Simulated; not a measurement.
## Band-structure calculation of Ge

The run: band-structure calculation of Ge (4 atoms in the cell). Method and program: DFT PBE, scalar-relativistic, plane waves, PAW, no spin polarisation.

The structure was made by a generator, so it may or may not be a known phase. Figures and captions count atoms from 1; the log counts them from 0 in places.

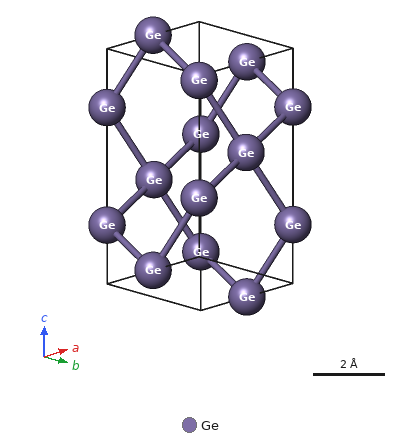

The structure as given in the input (ball-and-stick view of the cell of the calculation, seen at an oblique angle). Near neighbours in the crystal (not all of them lie inside the picture): Ge has 4 Ge at 2.56 Å.

### Input
```yaml
crystal:
  lattice:
    - [3.7361278918, 0.0, 0.0]
    - [0.0, 3.7361278918, 0.0]
    - [0.0, 0.0, 6.9802413186]
  atoms:
    - { symbol: Ge, position: [0.5, 0.0, 0.0] }
    - { symbol: Ge, position: [0.0, 0.5, 0.5] }
    - { symbol: Ge, position: [0.0, 0.0, 0.25] }
    - { symbol: Ge, position: [0.0, 0.0, 0.75] }
basis:
  ecutwfc: 420
kpoints:
  mp_grid: { grid: [12, 12, 8] }
  band_path:
    path:
      - [[0.0, 0.0, 0.0], [0.0, 0.5, 0.0], [0.5, 0.5, 0.0], [0.0, 0.0, 0.0], [0.0, 0.0, 0.5], [0.0, 0.5, 0.5], [0.5, 0.5, 0.5], [0.0, 0.0, 0.5]]
      - [[0.0, 0.5, 0.0], [0.0, 0.5, 0.5]]
      - [[0.5, 0.5, 0.0], [0.5, 0.5, 0.5]]
    npoints: 14
hamiltonian:
  xc: pbe
scf:
  occupations: { method: gaussian, width: 0.1 }
  n_extra_bands: 10
output:
  forces: true
  stress: true
  eigenvalues: true
  populations: true
  dos: { projected: true, de: 0.02, nscf_kmesh: { grid: [15, 15, 10] } }
  bader: true
  write_density: true
  write_potential: true
  elf: true
  volumetric_format: npy
```

Launched with:
```bash
dft run input.yaml --threads 1 --pin off --max-ram 2560MiB --backend cpu --events-out ev --progress --plain --runs-dir out
```

### What the program printed
```
scf.n_extra_bands = 10 over 28 filled bands (N_el = 56.0): the run solves 38 bands
Engine: dft, aarch64-unknown-linux-gnu
Pseudopotentials: kind: paw
Pseudopotential: Ge, paw, valence charge 14, recommended cutoff 420 eV (normal), Ge.paw
Functional definition: PBE
  parameter kappa = 0.804
  parameter beta = 0.06672455060314922
  exchange = pbe_x(kappa = kappa, mu = beta*pi^2/3)
  correlation = pbe_c(beta = beta)
Crystal: 4 atoms, lattice volume = 97.435 Å³
Basis set: ecut = 420 eV, 1887 PW (Γ), exchange–correlation on 50×50×96 points (8 copies of the dense FFT grid, shifted against one another)
Bands: 38, of which v1, the nominal top of the filled ones, is band 28 counted from 1 (27 counted from 0)
Symmetry: 16 space group operations
Space group: P42/mmc (ITA 131), of the structure as read, at distance tolerance 4.6e-5 Å
k-points: 140 of 1152
Non-local potential: Ge, projectors of the file, l = 0: 2, l = 1: 2, l = 2: 3, l = 3: 1
PAW form: soft (Blöchl's): semilocal exchange-correlation on the pseudo side does not see the compensation charge
PAW one-centre angular grid: Ge, 590 points (default); XC on 64 Gauss nodes
Initial density: superposition of atomic densities (neutral atoms: chi_scale 0, normalization atom), corrected by the library's trained network
Initial wavefunctions: pseudopotential atomic-orbital guess
Functional: x = pbe(κ = 0.804, μ = 0.2195149727645171), c = pbe(β = 0.06672455060314922)
SCF iter   1: F=—  HF=-17178.120437 eV  |F-HF|=—  |Δ(HF+E_count)|=         —  Δρ=1.65e-3  dr2=1.50e-3  ethr=1.77e-3  ⟨swp⟩=5.4  Hψ=20443  notcnv=0  defer=60
preconditioner: auto → LDOS  [metal: Δε(μ)=0.019 eV  Ē_g=23.828 eV  σ=0.100 eV  W_gap=0.11  n_scr=28 (ndim 8)  ℏωp=28.2 eV  f_vac=0.023  D(μ)=1.68/eV (n_scr^D=6)  β→1.0]
SCF iter   2: F=—  HF=-17178.120430 eV  |F-HF|=—  |Δ(HF+E_count)|=   7.36e-6  Δρ=1.07e-3  dr2=5.67e-4  ethr=2.67e-6  ⟨swp⟩=2.0  Hψ=10365  notcnv=0  defer=107
SCF iter   3: F=—  HF=-17178.119775 eV  |F-HF|=—  |Δ(HF+E_count)|=   6.55e-4  Δρ=1.75e-4  dr2=2.31e-5  ethr=1.01e-6  ⟨swp⟩=2.0  Hψ=8666  notcnv=0  defer=107
SCF iter   4: F=—  HF=-17178.119734 eV  |F-HF|=—  |Δ(HF+E_count)|=   4.04e-5  Δρ=2.47e-5  dr2=6.64e-7  ethr=4.12e-8  ⟨swp⟩=2.0  Hψ=8666  notcnv=0  defer=107
SCF iter   5: F=—  HF=-17178.119834 eV  |F-HF|=—  |Δ(HF+E_count)|=   9.96e-5  Δρ=1.03e-5  dr2=7.04e-8  ethr=1.19e-9  ⟨swp⟩=2.0  Hψ=8683  notcnv=0  defer=107
SCF iter   6: F=-17178.119834 eV  HF=-17178.119834 eV  |F-HF|=6.53e-9  |Δ(HF+E_count)|=   4.21e-8  Δρ=2.65e-6  dr2=3.87e-9  ethr=1.26e-10  ⟨swp⟩=12.4  Hψ=36220  notcnv=0
SCF 1 converged in 6 iterations: F = -17178.119834 eV  dr2 = 3.87e-9
  greatest PAW one-centre occupation: 0.998 electrons in one spin orbital (limit 2), on the Ge atom at site 3 (counted from 0), in its partial waves of l = 2
NSCF: frozen V_eff on 129 k-points
NSCF: frozen V_eff on 216 k-points
SCF converged after 6 iterations
Free energy (F): -17178.119834 eV
Harris-Foulkes:  -17178.119834 eV  (|F-HF|=6.53e-9)
Internal energy: -17178.111370 eV  (E = F + TS)
E sigma→0 (E₀):  -17178.115602 eV
Entropy (-TS):   -0.008464 eV (-2.116 meV/atom)
Fermi energy:    7.363330 eV
--- Per-component energies (eV) ---
  E_band       = -648.748910
  E_kinetic    = 440.207950
  E_local      = -10025.628198  (includes V_loc(G=0)·N_el)
  E_nonlocal   = 1666.186943
  E_hartree    = 4381.154356
  E_xc         = -300.118910
  E_vxc        = -255.217585  (∫ρ·V_xc dr)
  E_paw        = -8071.239921  (= ΣΔE_a)
  E_vpaw       = -1236.601765  (= ΣTr[D̂ρ^β])
  E_aug_tail   = 0.001125  (compensation charges beyond the density's cutoff)
  E_ewald      = -5268.674715
  E_smearing   = -0.008464  (= −TS)
  E_closure    = 0.000000  (closes the sum)
  Σ components = -17178.119834   (vs F -17178.119834, Δ=0.00e0)
--- Forces (eV/Å), atoms counted from 1 ---
  atom   1  Ge    -0.00000000     0.00000000     0.00000000
  atom   2  Ge     0.00000000     0.00000000     0.00000000
  atom   3  Ge     0.00000000     0.00000000    -0.00000000
  atom   4  Ge     0.00000000     0.00000000    -0.00000000
  max |Σ_I F_I| component: 8.33e-17 eV/Å
--- Stress (GPa, compression-positive) ---
        0.000450       0.000000       0.000000
        0.000000       0.000450       0.000000
        0.000000       0.000000       0.011076
  P = ⅓ Tr σ = 0.0040 GPa (0.040 kbar)
--- Band table (eV; the first three rows and the last of 140) ---
  k-point 0: bands = ["-17.3279", "-17.3279", "-17.2811", "-17.2770", "-17.2208", "-17.2202", "-17.2191", "-17.2191", "-17.1975", "-17.1938", "-17.1034", "-17.0761", "-17.0751", "-17.0751", "-17.0698", "-17.0472", "-17.0118", "-16.9794", "-16.9388", "-16.9388", "-4.6587", "-1.8290", "-1.6851", "5.6593", "6.0658", "6.0658", "6.2260", "9.2634", "9.2835", "9.2835", "9.4096", "9.4096", "11.6614", "11.9763", "12.7402", "12.7527", "14.1696", "15.6051"]
  k-point 1: bands = ["-17.3278", "-17.3278", "-17.2785", "-17.2754", "-17.2233", "-17.2201", "-17.2198", "-17.2198", "-17.1986", "-17.1985", "-17.1005", "-17.0743", "-17.0739", "-17.0739", "-17.0688", "-17.0480", "-17.0114", "-16.9808", "-16.9394", "-16.9394", "-4.6131", "-2.4352", "-0.9953", "4.8643", "6.1051", "6.1051", "6.9332", "8.6778", "8.6778", "9.2641", "10.0952", "10.0952", "11.6616", "11.8061", "12.4489", "13.1583", "14.5858", "15.3540"]
  k-point 2: bands = ["-17.3275", "-17.3275", "-17.2709", "-17.2706", "-17.2315", "-17.2215", "-17.2215", "-17.2178", "-17.2108", "-17.2014", "-17.0931", "-17.0715", "-17.0710", "-17.0710", "-17.0660", "-17.0501", "-17.0095", "-16.9848", "-16.9409", "-16.9409", "-4.4763", "-3.0214", "-0.1595", "3.8112", "6.2157", "6.2157", "7.7220", "8.1142", "8.1142", "9.2391", "10.8970", "10.8970", "11.2704", "11.8438", "12.3613", "13.8653", "14.7235", "14.7235"]
  k-point 139: bands = ["-17.2755", "-17.2755", "-17.2534", "-17.2534", "-17.2329", "-17.2329", "-17.2209", "-17.2209", "-17.2014", "-17.2014", "-17.0606", "-17.0606", "-17.0601", "-17.0601", "-17.0464", "-17.0464", "-17.0189", "-17.0189", "-17.0159", "-17.0159", "-0.7686", "-0.7686", "-0.4661", "-0.4661", "4.1184", "4.1184", "5.8647", "5.8647", "6.3175", "6.3175", "9.5339", "9.5339", "10.7868", "10.7868", "13.6251", "13.6251", "17.5049", "17.5049"]
--- Löwdin populations: 4 sites ---
  site symbol       q [e]
     0     Ge     14.0646
     1     Ge     14.0646
     2     Ge     13.8840
     3     Ge     13.8840
  spilling = 0.001837 (of n_electrons = 56.000000)
--- Bader charges: 4 sites ---
  site symbol  charge [e]  shift [e]
     0     Ge     -0.1185     0.0001
     1     Ge     -0.1185     0.0001
     2     Ge      0.1185     0.0001
     3     Ge      0.1185     0.0001
  estimated error of the sums over rays = 2.7e-4 e
```

### File bader_charges.tsv
```
# site	symbol	x_ang	y_ang	z_ang	partial_charge_e	electrons	volume_ang3	relative_density_drop	shared_charge_e	partial_wave_shift_e
# quadrature_error_electrons = 2.7e-4
0	Ge	1.8681	0.0000	0.0000	-0.11852	32.11852	25.66	-	-0.11852	0.00013
1	Ge	0.0000	1.8681	3.4901	-0.11852	32.11852	25.66	-	-0.11852	0.00013
2	Ge	0.0000	0.0000	1.7451	0.11852	31.88148	23.06	-	0.11852	0.00013
3	Ge	0.0000	0.0000	5.2352	0.11852	31.88148	23.06	-	0.11852	0.00013
```

### File populations.tsv
```
# site	symbol	l	j	q
# orbitals = lowdin
# n_electrons = 56.000000
# spilling = 0.001837
0	Ge	0_4S	-	1.470378
0	Ge	1_4P	-	2.597052
0	Ge	2_3D	-	9.997174
1	Ge	0_4S	-	1.470378
1	Ge	1_4P	-	2.597052
1	Ge	2_3D	-	9.997174
2	Ge	0_4S	-	1.526091
2	Ge	1_4P	-	2.360193
2	Ge	2_3D	-	9.997671
3	Ge	0_4S	-	1.526091
3	Ge	1_4P	-	2.360193
3	Ge	2_3D	-	9.997671
```

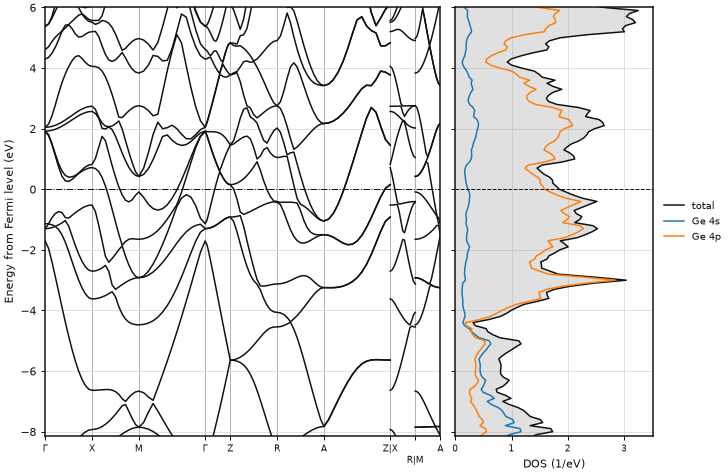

Band structure along Γ–X–M–Γ–Z–R–A–Z|X–R|M–A and density of states (projected on Löwdin-orthogonalised atomic shells), with energies from the Fermi level. Bands cross the Fermi level: a metal at this level of theory.

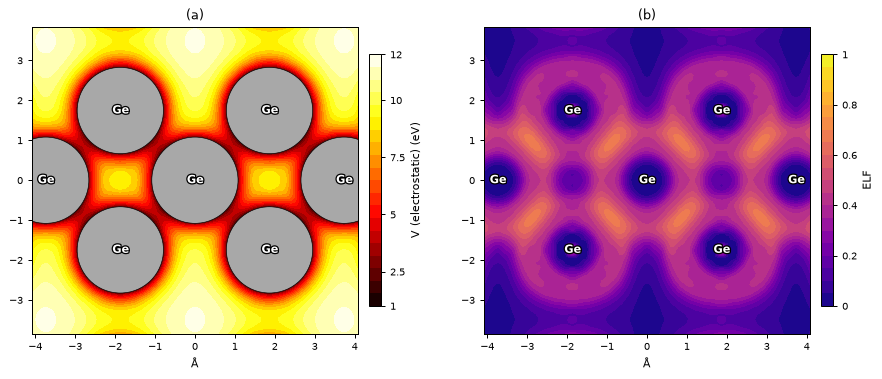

(a) electrostatic potential (local pseudopotential plus Hartree) felt by an electron; (b) electron localisation function on the (010) plane of the conventional cell. Grey discs, where drawn, cover atomic cores. The section cuts through Ge sites. Ge–Ge (2.56 Å): the ELF peaks at about 0.65 between the atoms. Outside the cores the potential energy rises away from the atoms and is highest about 2.5 Å from the nearest atoms; outside the discs it spans about 10 eV, and its zero is arbitrary. The fields are those of the smooth PAW valence density.

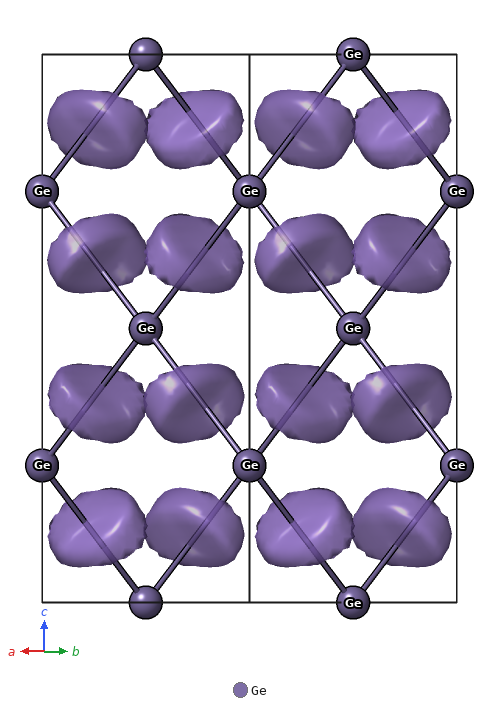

Isosurface of the electron localisation function at 0.55 (purple), seen along [110]. Core shells and regions of very low density are left out. Sticks mark near contacts. The outline is the cell set on symmetry axes. Profiles from the grid: Ge–Ge (2.56 Å): the ELF peaks at about 0.65 between the atoms.

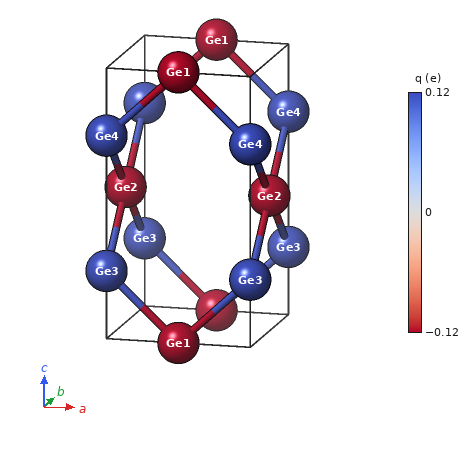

Bader charges, as the colour of each atom (ball-and-stick view of the cell of the calculation, seen slightly off an axis; atoms are numbered from 1 in the order of the input). By element: Ge −0.12 to +0.12 e.

### Summary

```csv
quantity,value
outcome,converged
space group (tolerance 0.01 Å),P4₂/mmc (131)
electrons treated,56
free energy,−17178.1198 eV
Fermi energy,7.363 eV
gap on the k-point mesh,none (metallic)
pressure,0.00 GPa
largest force (length of the vector),under 0.001 eV/Å
hardware,"1 thread of Arm Neoverse V1, 24 GiB of memory available, shared host"
wall time,1.7 min
peak memory,0.73 GiB
```
